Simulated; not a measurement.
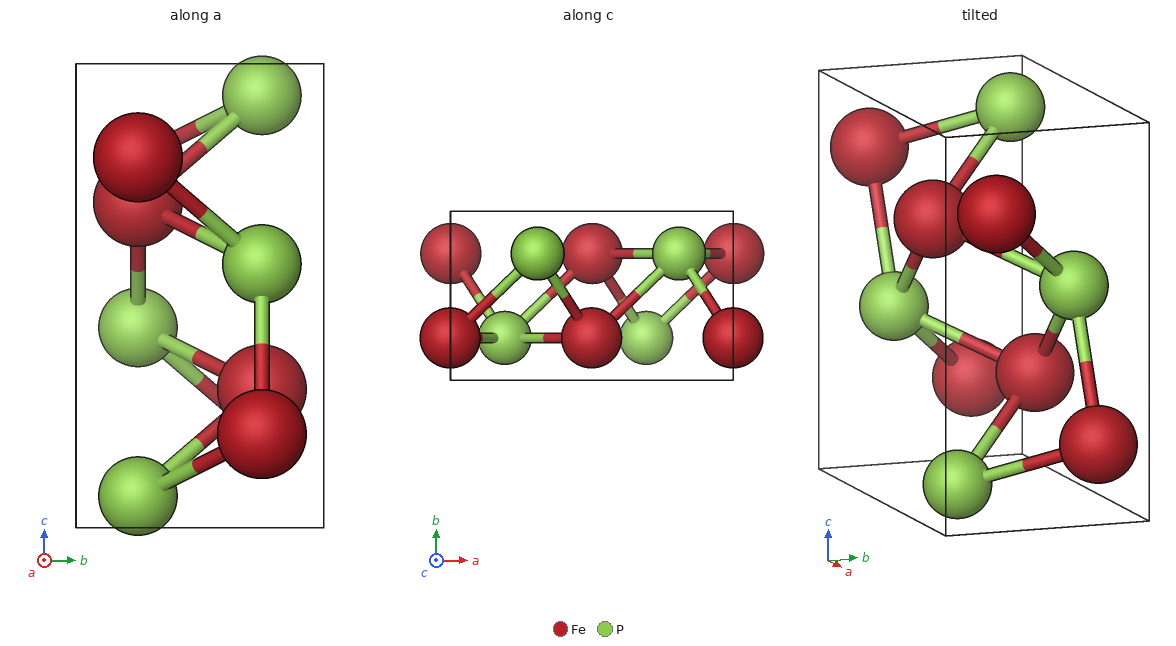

Ball-and-stick model, viewed along the a axis, along the c axis and slightly off an axis. The wireframe shows the conventional unit cell.

Describe the arrangement of the atoms.

- This is FeP.
- The atoms follow space group Pnma (No. 62); the Bravais lattice is primitive orthorhombic.
- Cell content 4 Fe, 4 P; Z = 4.
- The coordination shell of Fe holds six P. Around each P lie six Fe. Some metal-metal contacts may not be counted.
- The bonds build a three-dimensional framework.

The cell started as a structure as deposited in the Crystallography Open Database. Earlier steps of the study may have refined or changed the cell and positions. The program was used for an electronic-structure calculation on it.

At this level of theory the cell isn't at rest (compressed, at 11 GPa), so its distances can differ from those at equilibrium, the more so the softer the solid.

The run behind this (8 atoms in its input) took 7 min of wall time on 4 threads of Intel Xeon 6975P-C (Granite Rapids), with a peak memory of 5.1 GiB. The host was shared, so the time is rough. The program was a development build.
